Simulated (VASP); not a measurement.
SiO₂: band-structure calculation

- system: SiO₂ (Fm-3m, 3 atoms in the cell)
- method: DFT, PBE, plane waves, PAW (VASP 6.6.1)

The structure was built on a prototype by a generator. The geometry comes from this level: r2SCAN.

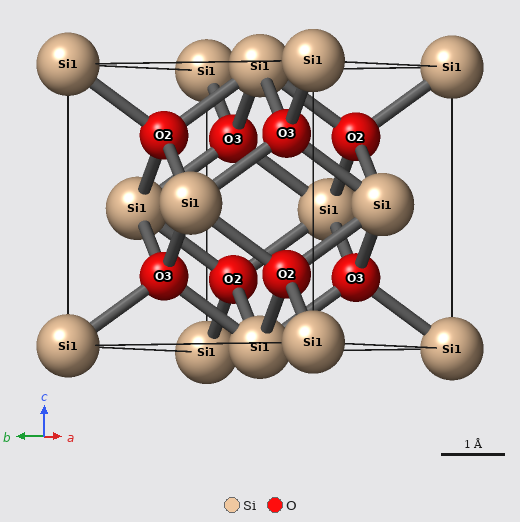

*The input geometry (ball-and-stick view of the cell 4 times as large as that of the calculation, set on its symmetry axes, seen at an oblique angle; atoms are numbered from 1 in the order of the input).*

Near neighbours in the crystal (not all of them lie inside the picture): Si has 8 O at 1.96 Å; O has 4 Si at 1.96 Å.

INCAR:
```
ENCUT = 520.000000
SIGMA = 0.020000
EDIFF = 1.00e-07
GGA = PE
PREC = Accurate
IBRION = -1
ISIF = 2
ISMEAR = -1
NBANDS = 15
NELM = 120
NSW = 0
LASPH = .TRUE.
LCHARG = .TRUE.
LELF = .TRUE.
LWAVE = .FALSE.
LREAL = .FALSE.
```

KPOINTS:
```
KPOINTS created by Atomic Simulation Environment
0
Gamma
10 10 10
0 0 0
```

KPOINTS_OPT:
```
special points
6
Reciprocal
0.0000000000 0.0000000000 0.0000000000 1
0.5000000000 0.0000000000 0.5000000000 1
0.5000000000 0.2500000000 0.7500000000 1
0.3750000000 0.3750000000 0.7500000000 1
0.5000000000 0.5000000000 0.5000000000 1
0.6250000000 0.2500000000 0.6250000000 1
```

POSCAR:
```
Si O
 1.0000000000000000
    -0.0000000000000000    2.2641691162216273    2.2641691162216273
     2.2641691162216273   -0.0000000000000000    2.2641691162216273
     2.2641691162216273    2.2641691162216273   -0.0000000000000000
 Si  O
   1   2
Cartesian
 -0.0000000000000000  0.0000000000000000 -0.0000000000000000
  1.1320845581108139  1.1320845581108139  1.1320845581108139
  3.3962536743324403  3.3962536743324403  3.3962536743324403
```

Command:
```bash
mpirun -np 1 vasp_std
```

OSZICAR:
```
N       E                     dE             d eps       ncg     rms          rms(c)
DAV:   1     0.542449640818E+02    0.54245E+02   -0.87096E+03  1450   0.101E+03
DAV:   2    -0.204370990412E+02   -0.74682E+02   -0.67403E+02  1844   0.224E+02
DAV:   3    -0.226239633379E+02   -0.21869E+01   -0.21819E+01  1704   0.367E+01
DAV:   4    -0.226313969498E+02   -0.74336E-02   -0.74332E-02  1725   0.256E+00
DAV:   5    -0.226314346933E+02   -0.37744E-04   -0.37743E-04  1711   0.173E-01    0.110E+01
DAV:   6    -0.198982175183E+02    0.27332E+01   -0.52799E+00  1487   0.214E+01    0.408E+00
DAV:   7    -0.199012649337E+02   -0.30474E-02   -0.27096E-01  1711   0.425E+00    0.174E+00
DAV:   8    -0.198993917678E+02    0.18732E-02   -0.14369E-02  1522   0.130E+00    0.514E-01
DAV:   9    -0.199010571505E+02   -0.16654E-02   -0.27232E-03  1564   0.516E-01    0.171E-01
DAV:  10    -0.199013196512E+02   -0.26250E-03   -0.56988E-04  1515   0.182E-01    0.318E-02
DAV:  11    -0.199013060088E+02    0.13642E-04   -0.33266E-05  1900   0.508E-02    0.728E-03
DAV:  12    -0.199013097316E+02   -0.37228E-05   -0.49651E-06  1494   0.175E-02    0.267E-03
DAV:  13    -0.199013098356E+02   -0.10397E-06   -0.55356E-08  1532   0.182E-03    0.203E-03
DAV:  14    -0.199013099209E+02   -0.85313E-07   -0.19361E-08  1160   0.134E-03
   1 F= -.19901310E+02 E0= -.19901310E+02  d E =-.372634E-10
       N       E                     dE             ncg
DAV:   1     0.124585015326E+04   -0.31161E+04      187
DAV:   2     0.860279128483E+03   -0.38557E+03      236
DAV:   3     0.850646885591E+03   -0.96322E+01      229
DAV:   4     0.850609853105E+03   -0.37032E-01      208
DAV:   5     0.850609633138E+03   -0.21997E-03      222
DAV:   6     0.850609631079E+03   -0.20584E-05      215
DAV:   7     0.850609631058E+03   -0.21702E-07      160
```

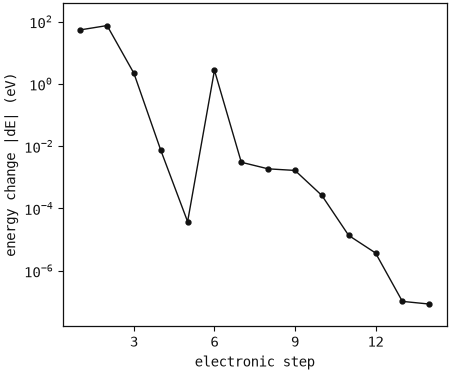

*Convergence of the self-consistent field: energy change |dE| against the electronic step.*

It takes 14 electronic steps. The density is held fixed in the first few steps, and dE rises again when its update begins.

Parts of OUTCAR:
```
k-points           NKPTS =     47   k-points in BZ     NKDIM =     47   number of bands    NBANDS=     15

   NELECT =      16.0000    total number of electrons

   dimension x,y,z NGX =    24 NGY =   24 NGZ =   24
   dimension x,y,z NGXF=    48 NGYF=   48 NGZF=   48

  energy-cutoff  :      520.00
  volume of cell :       23.21
      direct lattice vectors                 reciprocal lattice vectors
     0.000000000  2.264169116  2.264169116    -0.220831561  0.220831561  0.220831561
     2.264169116  0.000000000  2.264169116     0.220831561 -0.220831561  0.220831561
     2.264169116  2.264169116  0.000000000     0.220831561  0.220831561 -0.220831561

 k-points in reciprocal lattice and weights: KPOINTS created by Atomic Simulation Env
   0.00000000  0.00000000  0.00000000       0.001
   0.10000000  0.00000000  0.00000000       0.008
   0.20000000  0.00000000  0.00000000       0.008
   0.30000000  0.00000000  0.00000000       0.008
   0.40000000  0.00000000  0.00000000       0.008
   0.50000000  0.00000000  0.00000000       0.004
   0.10000000  0.10000000  0.00000000       0.006
   0.20000000  0.10000000  0.00000000       0.024
   0.30000000  0.10000000  0.00000000       0.024
   0.40000000  0.10000000  0.00000000       0.024
   0.50000000  0.10000000  0.00000000       0.024
  -0.40000000  0.10000000  0.00000000       0.024
  -0.30000000  0.10000000  0.00000000       0.024
  -0.20000000  0.10000000  0.00000000       0.024
  -0.10000000  0.10000000  0.00000000       0.012
   0.20000000  0.20000000  0.00000000       0.006
   0.30000000  0.20000000  0.00000000       0.024
   0.40000000  0.20000000  0.00000000       0.024
   0.50000000  0.20000000  0.00000000       0.024
  -0.40000000  0.20000000  0.00000000       0.024
  -0.30000000  0.20000000  0.00000000       0.024
  -0.20000000  0.20000000  0.00000000       0.012
   0.30000000  0.30000000  0.00000000       0.006
   0.40000000  0.30000000  0.00000000       0.024
   0.50000000  0.30000000  0.00000000       0.024
  -0.40000000  0.30000000  0.00000000       0.024
  -0.30000000  0.30000000  0.00000000       0.012
   0.40000000  0.40000000  0.00000000       0.006
   0.50000000  0.40000000  0.00000000       0.024
  -0.40000000  0.40000000  0.00000000       0.012
   0.50000000  0.50000000  0.00000000       0.003
   0.30000000  0.20000000  0.10000000       0.024
   0.40000000  0.20000000  0.10000000       0.048
   0.50000000  0.20000000  0.10000000       0.048
  -0.40000000  0.20000000  0.10000000       0.024
   0.40000000  0.30000000  0.10000000       0.024
   0.50000000  0.30000000  0.10000000       0.048
  -0.40000000  0.30000000  0.10000000       0.048
  -0.30000000  0.30000000  0.10000000       0.048
  -0.20000000  0.30000000  0.10000000       0.024
   0.50000000  0.40000000  0.10000000       0.024
  -0.40000000  0.40000000  0.10000000       0.048
  -0.30000000  0.40000000  0.10000000       0.024
  -0.40000000  0.50000000  0.10000000       0.012
  -0.40000000  0.40000000  0.20000000       0.024
  -0.30000000  0.40000000  0.20000000       0.024
  -0.30000000  0.50000000  0.20000000       0.012

 E-fermi :  10.0207

 k-point     1 :       0.0000    0.0000    0.0000
  band No.  band energies     occupation
      1     -13.3289      2.00000
      2      -6.4175      2.00000
      3       3.8257      2.00000
      4       3.8257      2.00000
      5       3.8257      2.00000
      6       7.3852      2.00000
      7       7.3852      2.00000
      8       7.3852      2.00000
      9      11.8852      0.00000
     10      15.6032      0.00000
     11      15.6032      0.00000
     12      15.6032      0.00000
     13      22.0874      0.00000
     14      22.0874      0.00000
     15      24.4871      0.00000

 k-point     2 :       0.1000    0.0000    0.0000
  band No.  band energies     occupation
      1     -13.1847      2.00000
      2      -6.6076      2.00000
      3       3.7137      2.00000
      4       3.8335      2.00000
      5       3.8335      2.00000
      6       6.8564      2.00000
      7       7.1996      2.00000
      8       7.1996      2.00000
      9      12.5759      0.00000
     10      15.6964      0.00000
     11      15.8680      0.00000
     12      15.8680      0.00000
     13      22.3701      0.00000
     14      22.3701      0.00000
     15      25.0390      0.00000

 k-point     3 :       0.2000    0.0000    0.0000
  band No.  band energies     occupation
      1     -12.7592      2.00000
      2      -7.1564      2.00000
      3       3.3973      2.00000
      4       3.8765      2.00000
      5       3.8765      2.00000
      6       5.9225      2.00000
      7       6.7103      2.00000
      8       6.7103      2.00000
      9      13.8407      0.00000
     10      16.2395      0.00000
     11      16.6393      0.00000
     12      16.6393      0.00000
     13      23.0367      0.00000
     14      23.0367      0.00000
     15      26.1694      0.00000

 k-point     4 :       0.3000    0.0000    0.0000
  band No.  band energies     occupation
      1     -12.0764      2.00000
      2      -7.9982      2.00000
      3       2.9797      2.00000
      4       3.9962      2.00000
      5       3.9962      2.00000
      6       5.1631      2.00000
      7       6.0743      2.00000
      8       6.0743      2.00000
      9      14.8169      0.00000
     10      17.5010      0.00000
     11      17.8099      0.00000
     12      17.8099      0.00000
     13      23.6271      0.00000
     14      23.6271      0.00000
     15      26.6382      0.00000

 k-point     5 :       0.4000    0.0000    0.0000
  band No.  band energies     occupation
      1     -11.1811      2.00000
      2      -9.0286      2.00000
      3       2.6401      2.00000
      4       4.2131      2.00000
      5       4.2131      2.00000
      6       4.7014      2.00000
      7       5.4650      2.00000
      8       5.4650      2.00000
      9      15.4632      0.00000
     10      18.8884      0.00000
     11      19.0924      0.00000
     12      19.0924      0.00000
     13      23.6826      0.00000
     14      23.6826      0.00000
     15      26.2784      0.00000

 [... the levels of 41 k-points are left out ...]

 k-point    47 :      -0.3000    0.5000    0.2000
  band No.  band energies     occupation
      1      -9.9215      2.00000
      2      -9.2629      2.00000
      3      -1.2870      2.00000
      4       0.5133      2.00000
      5       3.7140      2.00000
      6       5.8166      2.00000
      7       8.8933      2.00000
      8       9.3972      2.00000
      9      14.0654      0.00000
     10      18.2912      0.00000
     11      19.7658      0.00000
     12      21.0328      0.00000
     13      22.5396      0.00000
     14      25.8095      0.00000
     15      28.5202      0.00000

  Total        1.4972142      1.4972142      1.4972142      0.0000000      0.0000000      0.0000000
  in kB      103.3327350    103.3327350    103.3327350      0.0000000      0.0000000      0.0000000
  external PRESSURE =     103.3327350 kB  Pullay stress =       0.0000000 kB

 POSITION                                       TOTAL-FORCE (eV/Angst)
 -----------------------------------------------------------------------------------
      0.00000      0.00000      0.00000         0.000000      0.000000      0.000000
      1.13208      1.13208      1.13208         0.000000     -0.000000     -0.000000
      3.39625      3.39625      3.39625        -0.000000      0.000000      0.000000
 -----------------------------------------------------------------------------------
    total drift:                                0.000000      0.000000      0.000000

  FREE ENERGIE OF THE ION-ELECTRON SYSTEM (eV)
  ---------------------------------------------------
  free  energy   TOTEN  =       -19.9013099209 eV

  energy  without entropy=      -19.9013099209  energy(sigma->0) =      -19.90130992
```

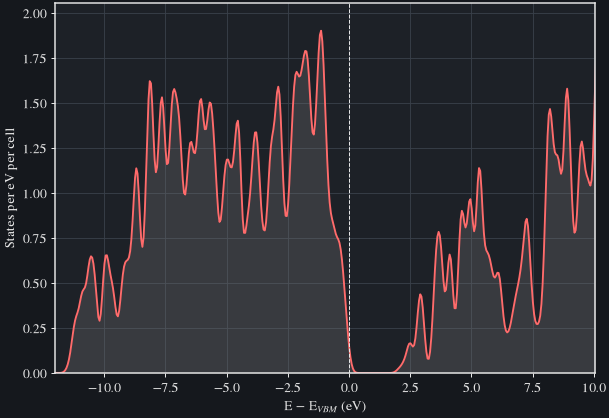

*Density of states (the curve is built from the levels of the k mesh with Gaussians 0.3 eV wide, which also blur the band edges), with energies from the valence-band top.*

There is a gap of 2.06 eV on the k-point mesh. Small ripples come from the finite k-point mesh.

Results in brief:

| quantity | value |
| --- | --- |
| outcome | converged |
| space group (tolerance 0.01 Å) | Fm-3m (225) |
| electrons treated | 16 |
| free energy | −19.9013 eV |
| Fermi energy | 10.021 eV |
| band gap | 2.06 eV |
| pressure | 10.33 GPa |
| largest force (length of the vector) | under 0.001 eV/Å |
| hardware | 1 CPU thread, shared host |
| wall time | 5.8 s |
| peak memory | 0.14 GiB |

Notes:

The cell is under a pressure of 10.3 GPa at this level, so it is not at its volume of zero pressure.

Hardware used: one MPI rank of Intel Xeon 6975P-C. The machine was shared with other jobs.
